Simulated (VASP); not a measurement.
ZrS2 (3 atoms in the cell), run with VASP.

INCAR
```
ENCUT = 520.000000
SIGMA = 0.020000
EDIFF = 1.00e-07
GGA = PS
PREC = Accurate
IBRION = -1
ISIF = 2
ISMEAR = -1
NBANDS = 19
NSW = 0
LASPH = .TRUE.
LCHARG = .FALSE.
LWAVE = .FALSE.
LREAL = .FALSE.
NELM = 59
```

KPOINTS
```
KPOINTS created by Atomic Simulation Environment
0
Gamma
4 4 4
0 0 0
```

POSCAR
```
Zr S
 1.0000000000000000
     0.0000000000000000    5.9117499999999996    5.9117499999999996
     5.9117499999999996   -0.0000000000000000    5.9117499999999996
     5.9117499999999996    5.9117499999999996   -0.0000000000000000
 Zr  S
   1   2
Cartesian
 -0.0000000000000000  0.0000000000000000  0.0000000000000000
  2.9558749999999998  2.9558749999999998  2.9558749999999998
  8.8676249999999985  8.8676249999999985  8.8676249999999985
```

What does the convergence history look like?

It converged, after 50 steps. The energy change falls unevenly and jumps up by a factor of two or more 14 times on the way down, most sharply at step 6 (by about 3 orders of magnitude). The jump at step 6 comes where the charge density, held fixed for the first 5 steps, starts to be updated. The input holds a fault (cell typed in bohr). The SCF closed all the same, which doesn't make the results meaningful for the real system.

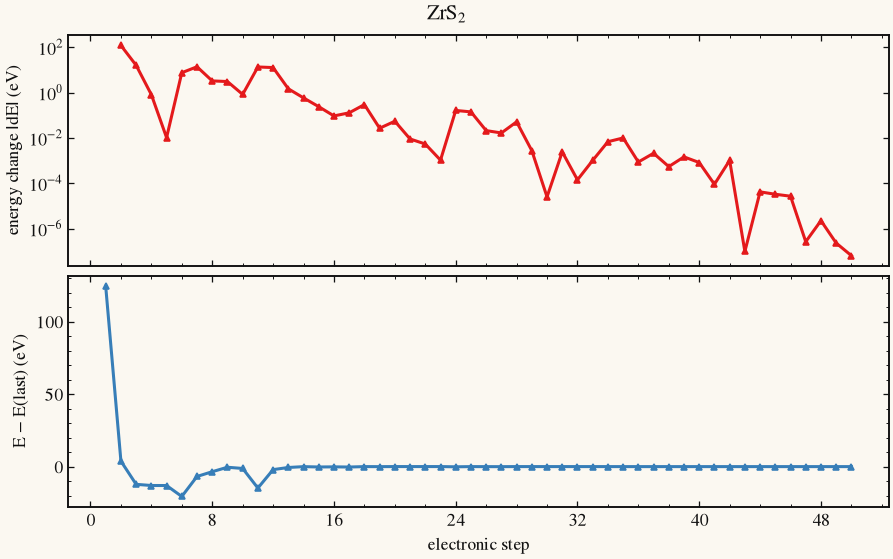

Electronic steps of a calculation: energy change |dE|, free energy less its last value.

The VASP run behind this (3 atoms in its input) needed 2.4 min (wall time) on one MPI rank of Intel Xeon 6975P-C. Launch command: `mpirun -np 1 vasp_std`. The host was shared with other jobs, which can slow a run.
